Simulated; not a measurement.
# Run report: InSe, single-point calculation

- system: InSe (slab, 8 atoms in the cell)
- method: DFT PBE+D3(BJ), scalar-relativistic, plane waves, PAW, PAW set soft_1, no spin polarisation

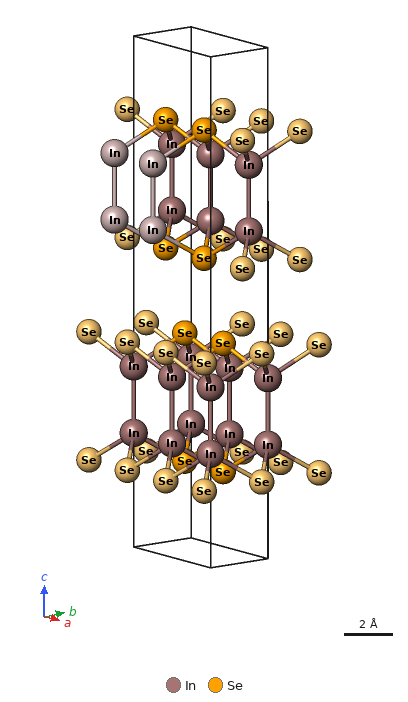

*The input geometry (ball-and-stick view of the 2 × 1 repeat of the cell, with the vacuum cut short, seen slightly off an axis; neighbours outside the cell are drawn fainter).*

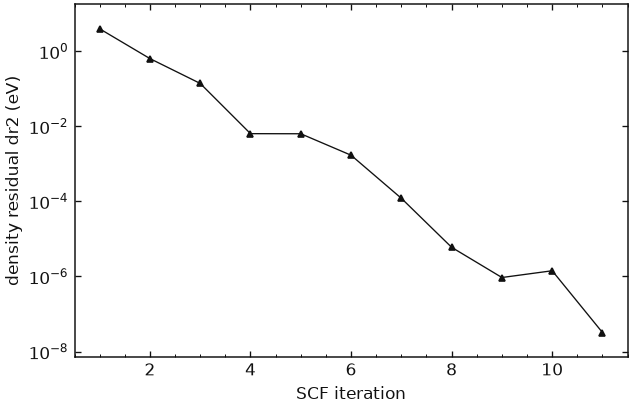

*Convergence of the self-consistent field: density residual dr2 against the SCF iteration.*

The residual falls almost steadily, with no more than small rises.

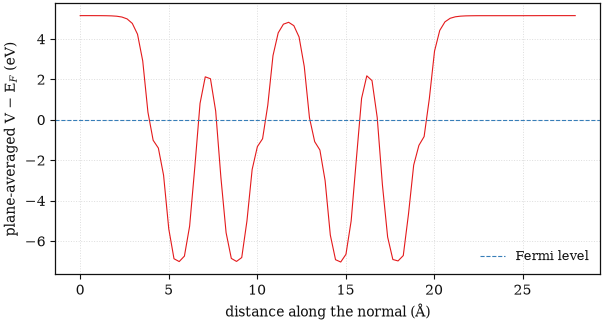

*Plane average of the electrostatic potential energy of an electron across the cell, from the Fermi level.*

The vacuum level lies 5.15 eV above the Fermi level.

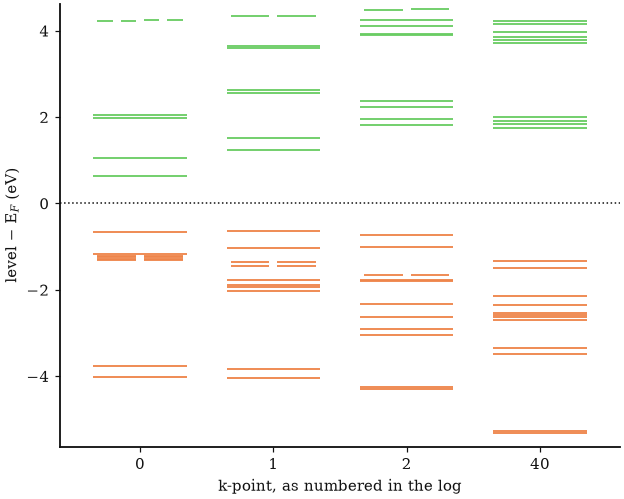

*Kohn–Sham levels near the Fermi level (dotted) at the few k-points that the log prints; levels within 0.02 eV of each other stand side by side.*

Among these points the highest filled and lowest empty levels are 1.26 eV apart, which is the gap on the mesh.

The input that produced these results follows, with the program's output.

Input file:
```yaml
crystal:
  lattice:
    - [4.0270578077, 0.0, 0.0]
    - [-2.0135289038, 3.487534364, 0.0]
    - [0.0, 0.0, 28.272097431]
  atoms:
    - { symbol: In, position: [0.0, 0.0, 0.3038549329] }
    - { symbol: In, position: [0.0, 0.0, 0.2049877078] }
    - { symbol: Se, position: [0.3333333333, 0.6666666667, 0.3496751077] }
    - { symbol: Se, position: [0.3333333333, 0.6666666667, 0.159167533] }
    - { symbol: In, position: [0.0, 0.6666666667, 0.625587296] }
    - { symbol: In, position: [0.0, 0.6666666667, 0.5267200709] }
    - { symbol: Se, position: [0.3333333333, 1.3333333333, 0.6714074708] }
    - { symbol: Se, position: [0.3333333333, 1.3333333333, 0.480899896] }
basis:
  ecutwfc: 420
kpoints:
  mp_grid: { grid: [9, 9, 1] }
hamiltonian:
  xc: pbe
  pseudopotentials: { kind: paw, paw: { folder: soft_1 } }
  dispersion: d3bj
scf:
  occupations: { method: gaussian, width: 0.05 }
output:
  forces: true
  eigenvalues: true
efield:
  axis: 3
  dipole_correction: true
  ramp_width: 0.04
```

Launch command:
```bash
dft run input.yaml --threads 1 --pin off --max-ram 3072MiB --backend cpu --events-out ev --progress --plain --runs-dir out
```

Output:
```
Engine: dft, aarch64-unknown-linux-gnu
Pseudopotentials: kind: paw
Pseudopotential: In, paw, valence charge 13, recommended cutoff 420 eV (normal), [file]
Pseudopotential: Se, paw, valence charge 16, recommended cutoff 420 eV (normal), [file]
Functional definition: PBE
  parameter kappa = 0.804
  parameter beta = 0.06672455060314922
  exchange = pbe_x(kappa = kappa, mu = beta*pi^2/3)
  correlation = pbe_c(beta = beta)
Crystal: 8 atoms, lattice volume = 397.068 Å³
Basis set: ecut = 420 eV, 7811 PW (Γ), exchange–correlation on 54×54×384 points (8 copies of the dense FFT grid, shifted against one another)
Bands: 70, of which v1, the nominal top of the filled ones, is band 58 counted from 1 (57 counted from 0)
Symmetry: 1 space group operations
k-points: 41 of 81 (time reversal used)
Non-local potential: In, projectors of the file, l = 0: 2, l = 1: 2, l = 2: 2, l = 3: 1
Non-local potential: Se, projectors of the file, l = 0: 2, l = 1: 2, l = 2: 3, l = 3: 1
PAW form: soft (Blöchl's): semilocal exchange-correlation on the pseudo side does not see the compensation charge
PAW one-centre angular grid: In, 590 points (default); XC on 64 Gauss nodes
PAW one-centre angular grid: Se, 590 points (default); XC on 64 Gauss nodes
Initial density: superposition of atomic densities (neutral atoms: chi_scale 0, normalization atom)
Initial wavefunctions: pseudopotential atomic-orbital guess
Functional: x = pbe(κ = 0.804, μ = 0.2195149727645171), c = pbe(β = 0.06672455060314922)
SCF iter   1: F=—  HF=-44275.051567 eV  |F-HF|=—  |Δ(HF+E_count)|=         —  Δρ=2.26e-2  dr2=3.97e0  ethr=3.10e-3  p=-0.000 e·Å  D=-2.02e-6 V/Å  ΔV_dip=0.00 eV  dr2_dipole=2.37e-9  V_vac-E_F(+/−)=5.69/5.69 eV  ⟨swp⟩=6.9  Hψ=12004  notcnv=0  defer=23
efield: sawtooth ramp at fractional position 0.8953 (placed from the atoms, in the widest stretch of the axis that holds none; the zero of the levels goes with the place), width 0.0400; the density the first Hamiltonian is built on has a dipole p = -0.000 e·Å; the dipole correction subtracts the counter field D = -2.02e-6 V/Å, which shifts the + side's vacuum level by +0.00 eV against the − side's; the planar-averaged density in the ramp window peaks in size at 4.5e-6 e/Å³
preconditioner: auto → Resta (q_TF=auto, 2.222 Å⁻¹)  ε∞=2.4  [insulator: Δε(μ)=1.386 eV  Ē_g=13.570 eV  σ=0.050 eV  W_gap=1.00  n_scr=86 (ndim 8)  ℏωp=16.2 eV  f_vac=0.400  D(μ)=0.00/eV (n_scr^D=0)  ε∞_Penn≈2.4  vacuum switching on, ρ_ref=1.3e-2 e/Å³]
SCF iter   2: F=—  HF=-44274.191805 eV  |F-HF|=—  |Δ(HF+E_count)|=   8.60e-1  Δρ=1.11e-2  dr2=6.38e-1  ethr=3.10e-3  p=-0.000 e·Å  D=-2.80e-6 V/Å  ΔV_dip=0.00 eV  dr2_dipole=8.44e-10  V_vac-E_F(+/−)=5.69/5.69 eV  ⟨swp⟩=3.1  Hψ=4221  notcnv=0  defer=300
SCF iter   3: F=—  HF=-44274.130616 eV  |F-HF|=—  |Δ(HF+E_count)|=   6.12e-2  Δρ=5.92e-3  dr2=1.39e-1  ethr=5.50e-4  p=0.000 e·Å  D=1.01e-5 V/Å  ΔV_dip=-0.00 eV  dr2_dipole=1.12e-8  V_vac-E_F(+/−)=5.29/5.29 eV  ⟨swp⟩=3.2  Hψ=3932  notcnv=0  defer=300
SCF iter   4: F=—  HF=-44274.129672 eV  |F-HF|=—  |Δ(HF+E_count)|=   9.44e-4  Δρ=1.19e-3  dr2=6.38e-3  ethr=1.20e-4  p=-0.000 e·Å  D=-3.05e-5 V/Å  ΔV_dip=0.00 eV  dr2_dipole=1.11e-7  V_vac-E_F(+/−)=5.20/5.20 eV  ⟨swp⟩=2.0  Hψ=3403  notcnv=0  defer=300
SCF iter   5: F=—  HF=-44274.132263 eV  |F-HF|=—  |Δ(HF+E_count)|=   2.59e-3  Δρ=4.17e-4  dr2=6.34e-3  ethr=5.50e-6  p=0.000 e·Å  D=8.58e-5 V/Å  ΔV_dip=-0.00 eV  dr2_dipole=9.54e-7  V_vac-E_F(+/−)=5.12/5.12 eV  ⟨swp⟩=2.0  Hψ=4153  notcnv=0  defer=300
SCF iter   6: F=—  HF=-44274.131949 eV  |F-HF|=—  |Δ(HF+E_count)|=   3.15e-4  Δρ=2.64e-4  dr2=1.70e-3  ethr=5.46e-6  p=-0.000 e·Å  D=-5.06e-5 V/Å  ΔV_dip=0.00 eV  dr2_dipole=3.05e-7  V_vac-E_F(+/−)=5.17/5.17 eV  ⟨swp⟩=2.0  Hψ=2945  notcnv=0  defer=300
SCF iter   7: F=—  HF=-44274.131970 eV  |F-HF|=—  |Δ(HF+E_count)|=   2.11e-5  Δρ=1.10e-4  dr2=1.21e-4  ethr=1.46e-6  p=-0.000 e·Å  D=-2.89e-6 V/Å  ΔV_dip=0.00 eV  dr2_dipole=4.32e-10  V_vac-E_F(+/−)=5.16/5.16 eV  ⟨swp⟩=1.6  Hψ=2817  notcnv=0  defer=300
SCF iter   8: F=—  HF=-44274.132019 eV  |F-HF|=—  |Δ(HF+E_count)|=   4.93e-5  Δρ=2.90e-5  dr2=5.98e-6  ethr=1.04e-7  p=-0.000 e·Å  D=-4.14e-5 V/Å  ΔV_dip=0.00 eV  dr2_dipole=2.09e-7  V_vac-E_F(+/−)=5.15/5.15 eV  ⟨swp⟩=2.0  Hψ=3331  notcnv=0  defer=300
SCF iter   9: F=—  HF=-44274.132099 eV  |F-HF|=—  |Δ(HF+E_count)|=   8.00e-5  Δρ=9.12e-6  dr2=9.38e-7  ethr=5.15e-9  p=0.000 e·Å  D=7.13e-5 V/Å  ΔV_dip=-0.00 eV  dr2_dipole=6.61e-7  V_vac-E_F(+/−)=5.15/5.15 eV  ⟨swp⟩=2.0  Hψ=4968  notcnv=0  defer=300
SCF iter  10: F=—  HF=-44274.132099 eV  |F-HF|=—  |Δ(HF+E_count)|=   3.91e-7  Δρ=7.28e-6  dr2=1.42e-6  ethr=8.09e-10  p=-0.000 e·Å  D=-1.03e-4 V/Å  ΔV_dip=0.00 eV  dr2_dipole=1.29e-6  V_vac-E_F(+/−)=5.15/5.15 eV  ⟨swp⟩=2.0  Hψ=3121  notcnv=0  defer=300
SCF iter  11: F=-44274.132099 eV  HF=-44274.132099 eV  |F-HF|=2.15e-9  |Δ(HF+E_count)|=   2.08e-7  Δρ=2.64e-6  dr2=3.21e-8  ethr=8.62e-11  p=-0.000 e·Å  D=-1.06e-5 V/Å  ΔV_dip=0.00 eV  dr2_dipole=1.19e-8  V_vac-E_F(+/−)=5.15/5.15 eV  ⟨swp⟩=12.5  Hψ=14040  notcnv=0
SCF 1 converged in 11 iterations: F = -44274.132099 eV  dr2 = 3.21e-8
  greatest PAW one-centre occupation: 1.000 electrons in one spin orbital (limit 2), on the Se atom at site 2 (counted from 0), in its partial waves of l = 2
SCF converged after 11 iterations
Free energy (F): -44274.132099 eV
Harris-Foulkes:  -44274.132099 eV  (|F-HF|=2.15e-9)
Internal energy: -44274.132099 eV  (E = F + TS)
E sigma→0 (E₀):  -44274.132099 eV
Fermi energy:    2.130805 eV
Dipole field:    D = 0.000093 V/Å  (p = 0.000205 e·Å, saw-weighted, corrected)
Work function:   Φ+ = 5.1487 eV   Φ− = 5.1513 eV
Levels:          The Fermi level and band energies are counted from a zero that moves with the ramp; work functions are not
--- Per-component energies (eV) ---
  E_band       = -2425.685465
  E_kinetic    = 1314.383488
  E_local      = -75894.423216  (includes V_loc(G=0)·N_el)
  E_nonlocal   = -108.719390
  E_hartree    = 37421.380227
  E_xc         = -910.373490
  E_vxc        = -716.478088  (∫ρ·V_xc dr)
  E_paw        = -25358.699068  (= ΣΔE_a)
  E_vpaw       = -1863.211752  (= ΣTr[D̂ρ^β])
  E_aug_tail   = -0.000882  (compensation charges beyond the density's cutoff)
  E_efield     = 0.000000  (sawtooth field / dipole correction)
  E_vefield    = 0.000000  (∫n·V_field dr)
  E_ewald      = 19264.287992
  E_disp       = -1.967760  (pairwise vdW)
  E_smearing   = -0.000000  (= −TS)
  E_closure    = -0.000000  (closes the sum)
  Σ components = -44274.132099   (vs F -44274.132099, Δ=0.00e0)
--- Forces (eV/Å), atoms counted from 1 ---
  atom   1  In     0.00386786    -0.00002331     0.02638821
  atom   2  In    -0.00134306     0.00114207     0.00188085
  atom   3  Se    -0.01243658     0.01659354     0.04743744
  atom   4  Se    -0.00049429     0.00031160     0.00459920
  atom   5  In     0.00031748    -0.00173401    -0.00182486
  atom   6  In     0.00191361     0.00336099    -0.02633926
  atom   7  Se     0.00002273    -0.00058386    -0.00468258
  atom   8  Se     0.00815241    -0.01906723    -0.04751270
  max |Σ_I F_I| component: 5.37e-5 eV/Å
--- Band table (eV; the first three rows and the last of 41) ---
  k-point 0: bands = ["-45.3649", "-45.3649", "-45.3647", "-45.3647", "-45.3513", "-45.3513", "-45.3510", "-45.3510", "-45.3382", "-45.3382", "-45.3381", "-45.3380", "-45.3281", "-45.3280", "-45.3226", "-45.3226", "-45.3223", "-45.3223", "-45.3119", "-45.3116", "-12.7233", "-12.7231", "-12.5388", "-12.5386", "-12.5384", "-12.5382", "-12.4560", "-12.4559", "-12.4558", "-12.4558", "-12.4481", "-12.4480", "-12.4479", "-12.4478", "-12.2727", "-12.2725", "-12.2724", "-12.2723", "-12.2417", "-12.2406", "-11.2523", "-11.2035", "-11.1089", "-11.0696", "-4.1032", "-4.0191", "-1.8939", "-1.6342", "0.8095", "0.8140", "0.8434", "0.8436", "0.8948", "0.8981", "0.9172", "0.9176", "0.9691", "1.4599", "2.7578", "3.1750", "4.1077", "4.1708", "6.3540", "6.3546", "6.3690", "6.3693", "6.8173", "7.0041", "7.5238", "7.6150"]
  k-point 1: bands = ["-45.3649", "-45.3648", "-45.3647", "-45.3647", "-45.3513", "-45.3513", "-45.3510", "-45.3510", "-45.3382", "-45.3382", "-45.3381", "-45.3380", "-45.3281", "-45.3280", "-45.3226", "-45.3226", "-45.3224", "-45.3223", "-45.3119", "-45.3116", "-12.7226", "-12.7224", "-12.5787", "-12.5777", "-12.5370", "-12.5367", "-12.5004", "-12.4994", "-12.4518", "-12.4517", "-12.4478", "-12.4478", "-12.4416", "-12.4414", "-12.3003", "-12.2997", "-12.2735", "-12.2735", "-12.2027", "-12.2024", "-11.1293", "-11.0820", "-10.9924", "-10.9546", "-4.0359", "-3.9607", "-1.9075", "-1.7068", "0.0977", "0.1976", "0.2492", "0.3523", "0.6733", "0.6910", "0.7689", "0.7814", "1.1056", "1.4962", "3.3664", "3.6512", "4.6962", "4.7530", "5.7395", "5.7864", "6.4693", "6.4782", "6.8800", "6.9978", "7.1559", "7.3075"]
  k-point 2: bands = ["-45.3648", "-45.3648", "-45.3647", "-45.3646", "-45.3513", "-45.3512", "-45.3510", "-45.3509", "-45.3382", "-45.3382", "-45.3381", "-45.3381", "-45.3281", "-45.3280", "-45.3226", "-45.3226", "-45.3224", "-45.3223", "-45.3118", "-45.3115", "-12.7348", "-12.7340", "-12.6476", "-12.6462", "-12.5935", "-12.5915", "-12.5350", "-12.5348", "-12.4599", "-12.4597", "-12.4276", "-12.4275", "-12.4226", "-12.4225", "-12.3198", "-12.3193", "-12.2760", "-12.2760", "-12.1607", "-12.1605", "-10.8186", "-10.7746", "-10.6962", "-10.6620", "-3.9086", "-3.8630", "-2.1738", "-2.1111", "-0.9100", "-0.7751", "-0.5022", "-0.2075", "0.3361", "0.3569", "0.4661", "0.4830", "1.1264", "1.3935", "3.9555", "4.0764", "4.3656", "4.5026", "6.0291", "6.0557", "6.2476", "6.3701", "6.6155", "6.6304", "7.3537", "7.4982"]
  k-point 40: bands = ["-45.3648", "-45.3648", "-45.3646", "-45.3645", "-45.3513", "-45.3511", "-45.3510", "-45.3508", "-45.3382", "-45.3382", "-45.3381", "-45.3381", "-45.3280", "-45.3279", "-45.3227", "-45.3226", "-45.3224", "-45.3223", "-45.3118", "-45.3115", "-12.8130", "-12.8102", "-12.7086", "-12.7058", "-12.6678", "-12.6675", "-12.5417", "-12.5415", "-12.4671", "-12.4669", "-12.3983", "-12.3982", "-12.3934", "-12.3932", "-12.3305", "-12.3301", "-12.2828", "-12.2826", "-12.1166", "-12.1165", "-10.2473", "-10.2012", "-10.1503", "-10.1184", "-4.0647", "-4.0448", "-3.1796", "-3.1454", "-1.3557", "-1.2086", "-0.5606", "-0.5009", "-0.4499", "-0.4049", "-0.2314", "-0.0050", "0.6351", "0.7933", "3.8717", "3.9612", "4.0409", "4.1269", "5.8387", "5.9212", "5.9870", "6.0995", "6.2853", "6.3439", "8.0706", "8.1873"]
```

Key numbers:

```json
{"quantity": "outcome", "value": "converged"}
{"quantity": "electrons treated", "value": "116"}
{"quantity": "free energy", "value": "−44274.1321 eV"}
{"quantity": "vacuum level above the Fermi level, top face", "value": "5.15 eV"}
{"quantity": "vacuum level above the Fermi level, bottom face", "value": "5.15 eV"}
{"quantity": "Fermi energy", "value": "2.131 eV"}
{"quantity": "gap on the k-point mesh", "value": "1.26 eV"}
{"quantity": "work function (upper face)", "value": "5.15 eV"}
{"quantity": "largest force (length of the vector)", "value": "0.052 eV/Å"}
{"quantity": "hardware", "value": "1 thread of Arm Neoverse N1, 98 GiB of memory available, shared host"}
{"quantity": "wall time", "value": "4.3 min"}
{"quantity": "peak memory", "value": "1 GiB"}
```
